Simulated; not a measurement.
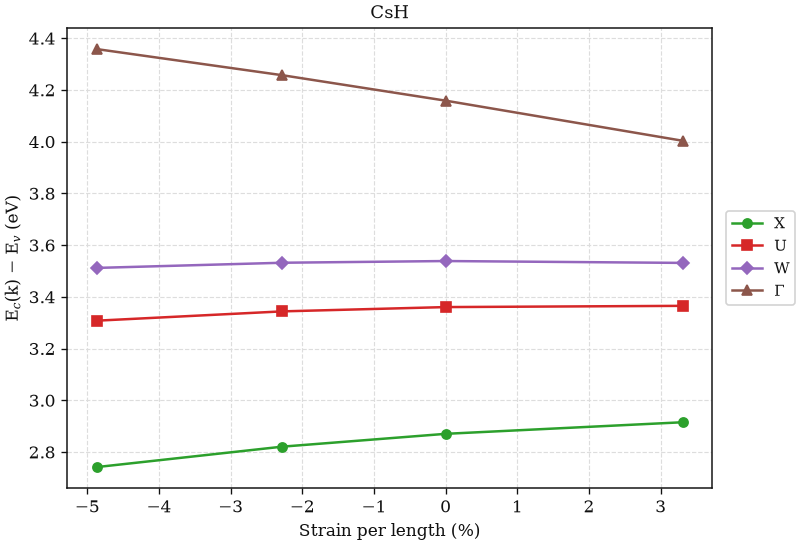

Lowest conduction level at each named k point, counted from the valence-band top at W. The names follow the standardised cell of this lattice; in reduced coordinates of the cell that was run, X is (−0.5, −0.5, 0), U is (−0.375, −0.375, 0.25) and W is (−0.5, −0.25, 0.25).

System: zincblende CsH, space group F-43m, 2 atoms in the primitive cell, relaxed with r2SCAN; unstrained, cubic a = 6.990 Å. All lengths are scaled by the strain listed; symmetry fixes the atoms. Points keep the names and reduced coordinates of the unstrained primitive cell. Computed with an electronic-structure code: PBE, built-in PAW set, no spin polarisation, no spin-orbit coupling, 6×6×6 k mesh, 420 eV cutoff, Fermi-Dirac smearing of 0.02 eV.

How does each level move from −4.87 % to +3.31 %?

X rises by 0.18 eV, U rises by 0.06 eV, W stays within 0.03 eV and Γ falls by 0.36 eV.

How fast do the levels move with strain?

Straight lines through the points have slopes of +21 at X, +7 at U, +2 at W and −43 at Γ (meV for each 1 % of strain).

Which of these conduction levels is lowest, and does that change?

The lowest is the one at X, over the whole range, so among these points the gap stays indirect.

The values:
| strain | X (eV) | U (eV) | W (eV) | Γ (eV) |
| --- | --- | --- | --- | --- |
| −4.87 % | 2.74 | 3.31 | 3.51 | 4.36 |
| −2.28 % | 2.82 | 3.34 | 3.53 | 4.26 |
| 0 % | 2.87 | 3.36 | 3.54 | 4.16 |
| +3.31 % | 2.92 | 3.37 | 3.53 | 4.00 |

Spin-orbit coupling is left out, which matters for Cs. LDA, GGA and most meta-GGA functionals understate gaps. The usual form of CsH is rocksalt.

Cost: 4 timed runs behind this (PBE single point; inputs of 2 atoms) took 0.74 to 1.4 s of wall time each, on 2 to 4 threads of Intel Xeon Platinum 8375C (Ice Lake), where recorded. Launch command of the longest: `dft run input.yaml --threads 2 --pin off --max-ram 2211MiB --backend cpu --events-out ev --progress --plain --runs-dir out`. Some hosts were shared, and the program was a development build.
